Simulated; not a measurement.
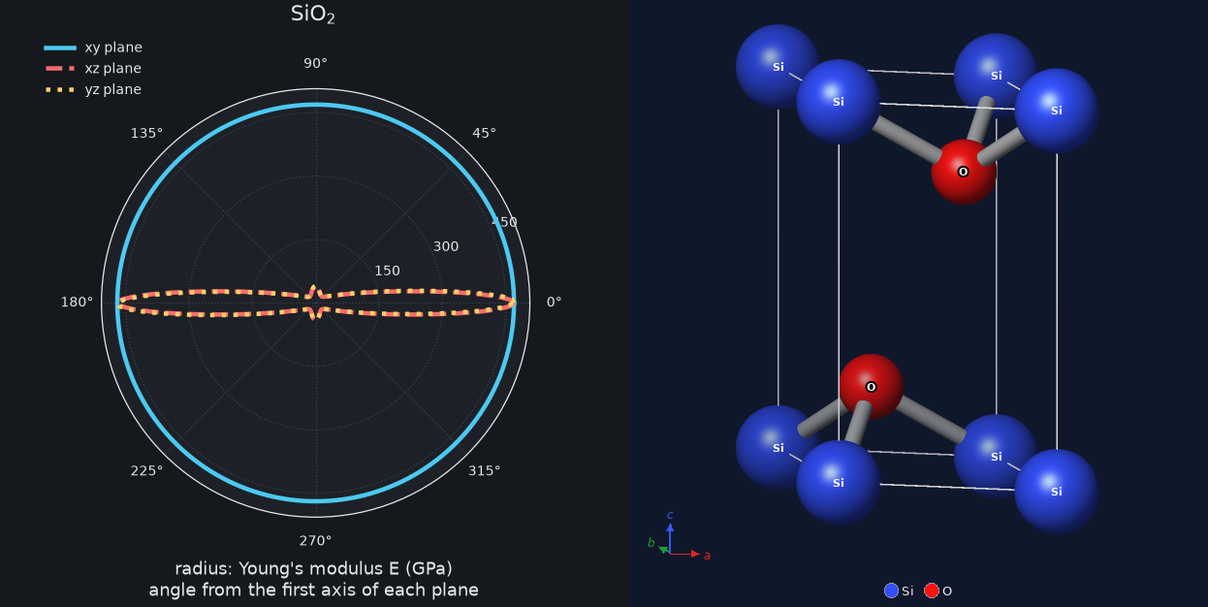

Computed with an electronic-structure code: elastic stress-strain coefficients at zero temperature from small strains of the given cell, Voigt order xx yy zz yz xz xy, Cartesian axes of the cell vectors; plane waves with PAW datasets, Γ-centred k mesh. Level: PBE with D3(BJ), no spin polarisation.

- wave cutoff: 420 eV
- k mesh: 12×12×6
- occupations: fixed
- ions: relaxed
- strain amplitude: 0.002

Structure:
```yaml
crystal:
  lattice:
    - [2.68646, 0.00000, 0.00000]
    - [-1.34323, 2.32654, 0.00000]
    - [0.00000, 0.00000, 4.60318]
  atoms:
    - { symbol: Si, position: [0.00000, 0.00000, 0.00000] }
    - { symbol: O, position: [0.66667, 0.33333, 0.80109] }
    - { symbol: O, position: [0.33333, 0.66667, 0.19891] }
```

**Figure.** Young's modulus as a function of direction in the xy, xz and yz planes for SiO₂, space group P-3m1 (No. 164) (cell built by us, not taken from a database). The cell is drawn beside the plot.

Over all directions E runs from 21 to 469 GPa, a ratio of 23, a strong anisotropy. E is 469 GPa along x, 469 GPa along y and 40 GPa along z, and 25 GPa along the body diagonal x + y + z. The Hill averages are K = 89 GPa and G = 58 GPa, Poisson's ratio 0.23; K/G = 1.55.

The PBE+D3(BJ) elastic-constant run behind this (3 atoms in its input) took 50 s of wall time on one thread of Intel Xeon 6975P-C (Granite Rapids), with a peak memory of 0.42 GiB. Launch command: `dft run input.yaml --threads 1 --pin off --max-ram 2560MiB --backend cpu --events-out ev --progress --plain --runs-dir out`. The host was shared, so the time is rough. The program was a development build.
